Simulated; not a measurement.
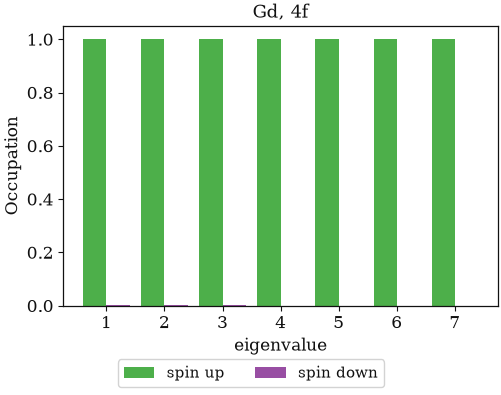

Eigenvalues of the local occupation matrix of the f shell (Löwdin-orthogonalised atomic projectors).

Structure: Gd, space group Im-3m (No. 229), 1 atom in the cell, bcc type.

Computed with an electronic-structure code: DFT PBE+U, scalar-relativistic, plane waves, PAW, Ueff = 6 eV on Gd f, spin-polarised, 8×8×8 k mesh, 600 eV cutoff, Gaussian smearing of 0.05 eV.

> How many states of the shell are filled, counting eigenvalues over 0.6?

Counting eigenvalues over 0.6 as filled, Gd has 7 filled f states (f⁷), 7 up and 0 down; the eigenvalues sum to 7.0.

Spin-orbit coupling is left out, which matters for Gd. Open shells can settle in several states, and this one need not be the lowest.

Time and hardware: the PBE+U single point behind this needed 1.7 s of wall time on 4 threads (processor not recorded). The program was a development build.
